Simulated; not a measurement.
## Wannier-function calculation of CuF

System: CuF (4 atoms in the cell).
Method: maximally localised Wannier functions of PBE bands, plane waves, PAW, no spin polarisation.

The structure was built on a prototype by a generator. The geometry comes from this level: r2SCAN. It belongs to a series of runs on one base structure; here: anion p.

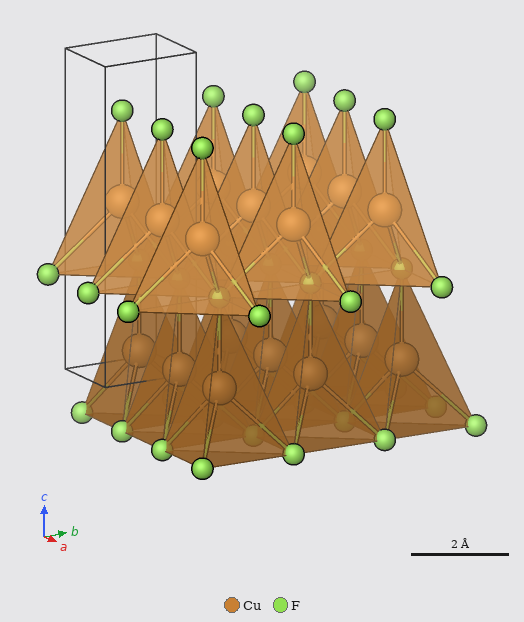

The structure (polyhedral view of the cell of the calculation, repeated 3 × 3 × 1, seen slightly off an axis; polyhedra are completed across the faces of the cell).

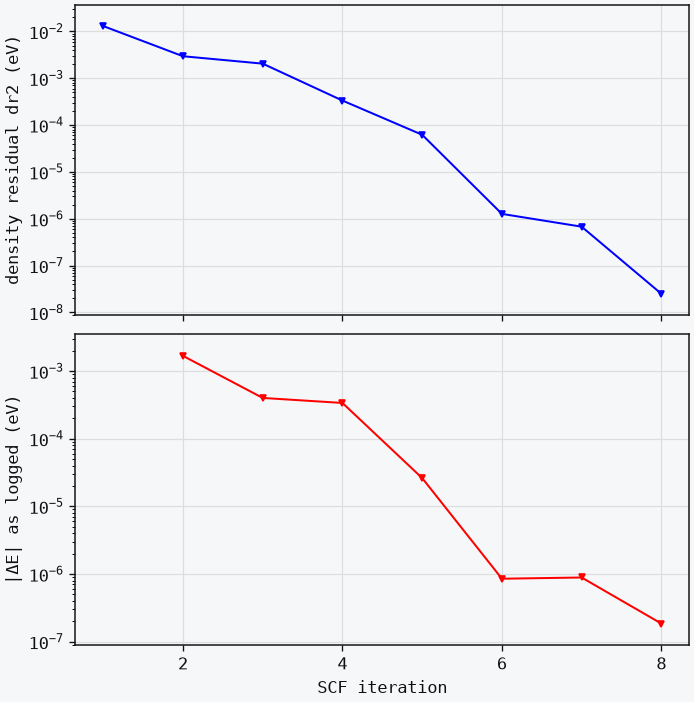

Convergence of the self-consistent field: density residual dr2 and size of the energy change against the SCF iteration. The residual falls at every step.

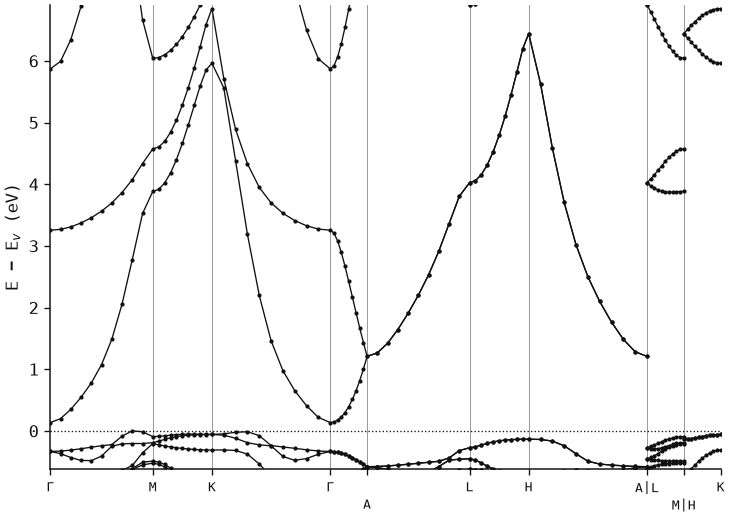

Band structure along Γ–M–K–Γ–A–L–H–A|L–M|H–K, with energies from the valence-band top. There is a gap of 0.13 eV on this path, indirect, from between Γ and M to Γ.

The input that produced these results follows, with the program's output.

Input
```yaml
crystal:
  lattice:
    - [2.7897758198, 0.0, 0.0]
    - [-1.3948879099, 2.4160167308, 0.0]
    - [0.0, 0.0, 6.7211226043]
  atoms:
    - { symbol: Cu, position: [0.3333333333, 0.6666666667, 0.0459865611] }
    - { symbol: Cu, position: [0.6666666667, 0.3333333333, 0.5459865611] }
    - { symbol: F, position: [0.3333333333, 0.6666666667, 0.3290134389] }
    - { symbol: F, position: [0.6666666667, 0.3333333333, 0.8290134389] }
kpoints:
  mp_grid: { grid: [9, 9, 4] }
  band_path:
    path:
      - [[0.0, 0.0, 0.0], [0.5, -7.36364648007e-17, -9.160084184563e-35], [0.3333333333333, 0.3333333333333, -1.110531785418e-34], [0.0, 0.0, 0.0], [3.943474194635e-52, -7.286583740346e-52, 0.5], [0.5, -7.36364648007e-17, 0.5], [0.3333333333333, 0.3333333333333, 0.5], [3.943474194635e-52, -7.286583740346e-52, 0.5]]
      - [[0.5, -7.36364648007e-17, 0.5], [0.5, -7.36364648007e-17, -9.160084184563e-35]]
      - [[0.3333333333333, 0.3333333333333, 0.5], [0.3333333333333, 0.3333333333333, -1.110531785418e-34]]
    npoints: 10
hamiltonian:
  xc: pbe
scf:
  occupations: { method: fermi_dirac, width: 0.02 }
  n_extra_bands: 6
output:
  forces: false
  stress: false
  eigenvalues: true
  wannier:
    kmesh: [9, 9, 4]
    projections: [{ species: F, l: p, shell: 2 }]
    minimise: true
    write_hr: true
    conv_tol: 1.0e-08
    max_iter: 3000
```

File wannier.win
```
! dft wannier90 interface
! projections by site (counted from 0) and shell: 2 2P, 3 2P
! states of the run's bands (counted from 1): 11-16
! their least projectability: 0.7211
num_bands = 6
num_wann  = 6
num_iter  = 2000
conv_tol = 1e-8
conv_window = 5
guiding_centres = true
write_hr = true

begin unit_cell_cart
Ang
       2.7897758197940195                      0.0                      0.0
      -1.3948879098970097       2.4160167308051794                      0.0
                      0.0                      0.0             6.7211226043
end unit_cell_cart

begin atoms_frac
Cu        0.3333333333333333       0.6666666666666666             0.0459865611
Cu        0.6666666666666666       0.3333333333333333             0.5459865611
F         0.3333333333333333       0.6666666666666666             0.3290134389
F         0.6666666666666666       0.3333333333333333             0.8290134389
end atoms_frac

mp_grid = 9 9 4
```

Run as:
```bash
dft run input.yaml --threads 4 --pin off --max-ram 3686MiB --backend cpu --events-out ev --progress --plain --runs-dir out
```

Output
```
scf.n_extra_bands = 6 over 26 filled bands (N_el = 52.0): the run solves 32 bands
Engine: dft, x86_64-unknown-linux-gnu
Pseudopotentials: kind: paw
Pseudopotential: Cu, paw, valence charge 19, recommended cutoff 420 eV (normal), Cu.paw
Pseudopotential: F, paw, valence charge 7, recommended cutoff 420 eV (normal), F.paw
Functional definition: PBE
  parameter kappa = 0.804
  parameter beta = 0.06672455060314922
  exchange = pbe_x(kappa = kappa, mu = beta*pi^2/3)
  correlation = pbe_c(beta = beta)
Crystal: 4 atoms, lattice volume = 45.301 Å³
Basis set: ecut = 420 eV, 899 PW (Γ)
Bands: 32, of which v1, the nominal top of the filled ones, is band 26 counted from 1 (25 counted from 0)
Symmetry: 12 space group operations
Space group: P63mc (ITA 186), of the structure as read, at distance tolerance 3.6e-5 Å
k-points: 36 of 324 (time reversal used)
Non-local potential: Cu, projectors of the file, l = 0: 3, l = 1: 2, l = 2: 3, l = 3: 1
Non-local potential: F, projectors of the file, l = 0: 2, l = 1: 2, l = 2: 1
PAW form: soft (Blöchl's): semilocal exchange-correlation on the pseudo side does not see the compensation charge
PAW one-centre angular grid: Cu, 590 points (default); XC on 64 Gauss nodes
PAW one-centre angular grid: F, 110 points (default); XC on 64 Gauss nodes
Initial density: superposition of atomic densities (neutral atoms: chi_scale 0, normalization atom), corrected by the library's trained network
Initial wavefunctions: pseudopotential atomic-orbital guess
Functional: x = pbe(κ = 0.804, μ = 0.2195149727645171), c = pbe(β = 0.06672455060314922)
SCF iter   1: F=—  HF=-14865.031811 eV  |F-HF|=—  |Δ(HF+E_count)|=         —  Δρ=6.02e-3  dr2=1.30e-2  ethr=1.77e-3  ⟨swp⟩=5.1  Hψ=4245  notcnv=0
preconditioner: auto → Resta (q_TF=auto, 2.792 Å⁻¹)  ε∞=7.2  [insulator: Δε(μ)=0.161 eV  Ē_g=13.318 eV  σ=0.020 eV  W_gap=0.91  n_scr=22 (ndim 8)  ℏωp=33.1 eV  f_vac=0.046  D(μ)=0.05/eV (n_scr^D=0)  ε∞_Penn≈7.2]
SCF iter   2: F=—  HF=-14865.030131 eV  |F-HF|=—  |Δ(HF+E_count)|=   1.68e-3  Δρ=3.39e-3  dr2=2.95e-3  ethr=2.49e-5  ⟨swp⟩=2.0  Hψ=2159  notcnv=0  defer=63
SCF iter   3: F=—  HF=-14865.029730 eV  |F-HF|=—  |Δ(HF+E_count)|=   4.01e-4  Δρ=2.22e-3  dr2=2.05e-3  ethr=5.68e-6  ⟨swp⟩=2.9  Hψ=2145  notcnv=0  defer=63
SCF iter   4: F=—  HF=-14865.029392 eV  |F-HF|=—  |Δ(HF+E_count)|=   3.38e-4  Δρ=7.63e-4  dr2=3.34e-4  ethr=3.94e-6  ⟨swp⟩=2.0  Hψ=1592  notcnv=0  defer=63
SCF iter   5: F=—  HF=-14865.029366 eV  |F-HF|=—  |Δ(HF+E_count)|=   2.62e-5  Δρ=3.82e-4  dr2=6.21e-5  ethr=6.42e-7  ⟨swp⟩=2.2  Hψ=1739  notcnv=0  defer=63
SCF iter   6: F=—  HF=-14865.029366 eV  |F-HF|=—  |Δ(HF+E_count)|=   8.52e-7  Δρ=6.02e-5  dr2=1.27e-6  ethr=1.19e-7  ⟨swp⟩=2.9  Hψ=1890  notcnv=0  defer=63
SCF iter   7: F=—  HF=-14865.029367 eV  |F-HF|=—  |Δ(HF+E_count)|=   8.88e-7  Δρ=5.30e-5  dr2=6.77e-7  ethr=2.44e-9  ⟨swp⟩=2.2  Hψ=1753  notcnv=0  defer=63
SCF iter   8: F=-14865.029368 eV  HF=-14865.029368 eV  |F-HF|=8.74e-9  |Δ(HF+E_count)|=   1.85e-7  Δρ=8.66e-6  dr2=2.50e-8  ethr=1.92e-10  ⟨swp⟩=4.4  Hψ=3590  notcnv=0
SCF 1 converged in 8 iterations: F = -14865.029368 eV  dr2 = 2.50e-8
  greatest PAW one-centre occupation: 1.000 electrons in one spin orbital (limit 2), on the Cu atom at site 0 (counted from 0), in its partial waves of l = 0
NSCF: frozen V_eff on 93 k-points
NSCF: frozen V_eff on 40 k-points
WARN: eigensolver did not converge (k=0): 1 band(s) unlocked after 20 sweeps at ethr=1.60e-12 eV (storage-precision floor; scheduled 1.00e-12 eV) (lowest unlocked band 31, counted from 0; max residual 1.49e-4 eV among the unlocked bands, 1.49e-4 eV over every band; other slots of this pass that fall short are told together in one closing line; warning suppressed until the next SCF loop or pass starts)
WARN: eigensolver did not converge in 2 slots of this pass, the one above among them; of largest residual over every band (k=1): 1 band(s) unlocked (lowest unlocked band 31, counted from 0; max residual 9.39e-3 eV among the unlocked bands, 9.39e-3 eV over every band); of lowest unlocked band (k=0): band 31
the Wannier pass solved 40 of the 324 points of its mesh, and has the states at the others by symmetry: states obtained by the crystal's operations at points that were solved too leave a residual of 3.84e-13 eV (read by the count's bands and the next), within 6.67e-6 eV
SCF converged after 8 iterations
Free energy (F): -14865.029368 eV
Harris-Foulkes:  -14865.029368 eV  (|F-HF|=8.74e-9)
Internal energy: -14865.029205 eV  (E = F + TS)
E sigma→0 (E₀):  -14865.029286 eV
Entropy (-TS):   -0.000162 eV (-0.041 meV/atom)
Fermi energy:    9.928286 eV
--- Per-component energies (eV) ---
  E_band       = -938.909217
  E_kinetic    = 1011.040923
  E_local      = -10477.044988  (includes V_loc(G=0)·N_el)
  E_nonlocal   = 957.261703
  E_hartree    = 4539.077137
  E_xc         = -333.002089
  E_vxc        = -428.087877  (∫ρ·V_xc dr)
  E_paw        = -3750.996664  (= ΣΔE_a)
  E_vpaw       = -1080.226570  (= ΣTr[D̂ρ^β])
  E_aug_tail   = 0.004555  (compensation charges beyond the density's cutoff)
  E_ewald      = -6811.369782
  E_smearing   = -0.000162  (= −TS)
  E_closure    = -0.000000  (closes the sum)
  Σ components = -14865.029368   (vs F -14865.029368, Δ=0.00e0)
--- Band table (eV; the first three rows and the last of 36) ---
  k-point 0: bands = ["-101.1805", "-101.1804", "-58.6347", "-58.6334", "-58.5652", "-58.5652", "-58.5651", "-58.5651", "-14.3314", "-14.1851", "1.7200", "3.1624", "5.5056", "5.5056", "5.7769", "5.7769", "6.8977", "7.3309", "8.5039", "8.5039", "8.6235", "8.6235", "8.9586", "8.9586", "9.4964", "9.4964", "9.9653", "13.0841", "15.6999", "21.5152", "23.7923", "29.5641"]
  k-point 1: bands = ["-101.1805", "-101.1804", "-58.6346", "-58.6336", "-58.5652", "-58.5652", "-58.5651", "-58.5651", "-14.3104", "-14.2069", "1.8883", "2.8872", "5.5417", "5.5417", "5.7331", "5.7331", "7.0663", "7.3326", "8.5157", "8.5157", "8.5941", "8.5941", "9.0529", "9.0529", "9.4264", "9.4264", "10.2214", "12.2554", "16.6684", "20.2242", "25.3303", "29.6083"]
  k-point 2: bands = ["-101.1805", "-101.1805", "-58.6341", "-58.6341", "-58.5651", "-58.5651", "-58.5651", "-58.5651", "-14.2590", "-14.2590", "2.3396", "2.3396", "5.6335", "5.6335", "5.6335", "5.6335", "7.2771", "7.2771", "8.5485", "8.5485", "8.5485", "8.5485", "9.2493", "9.2493", "9.2493", "9.2493", "11.0379", "11.0379", "18.3838", "18.3838", "27.8252", "27.8252"]
  k-point 35: bands = ["-101.1775", "-101.1775", "-58.6303", "-58.6303", "-58.5860", "-58.5860", "-58.5857", "-58.5857", "-13.7109", "-13.7109", "3.3115", "3.3115", "3.8702", "3.8702", "4.0537", "4.0537", "8.3314", "8.3314", "8.4896", "8.4896", "9.0815", "9.0815", "9.0997", "9.0997", "9.6952", "9.6952", "16.2721", "16.2721", "16.9011", "16.9011", "18.3949", "18.3949"]
Wannier search: line search 1 of at most 3000: gauge-dependent spread (as the search counts it) 0.0701287 Å², largest recent change 6.7e-3 Å² and fall left 3.7e-6 Å² against conv_tol 1.0e-8 Å², 0 stops escaped
```

Results in brief

```tsv
quantity	value
outcome	converged
space group (tolerance 0.01 Å)	P6₃mc (186)
electrons treated	52
free energy	−14865.0294 eV
total spread of the Wannier functions	5.697 Å²
Fermi energy	9.928 eV
band gap	0.13 eV
hardware	4 threads of Intel Xeon (Granite Rapids), 128 GiB of memory available, shared host
wall time	2.5 s (CPU time 8.2 s)
peak memory	0.5 GiB
```

The program warns: the eigensolver left some states unconverged. The run has no spin polarisation, so a magnetic state may lie lower.
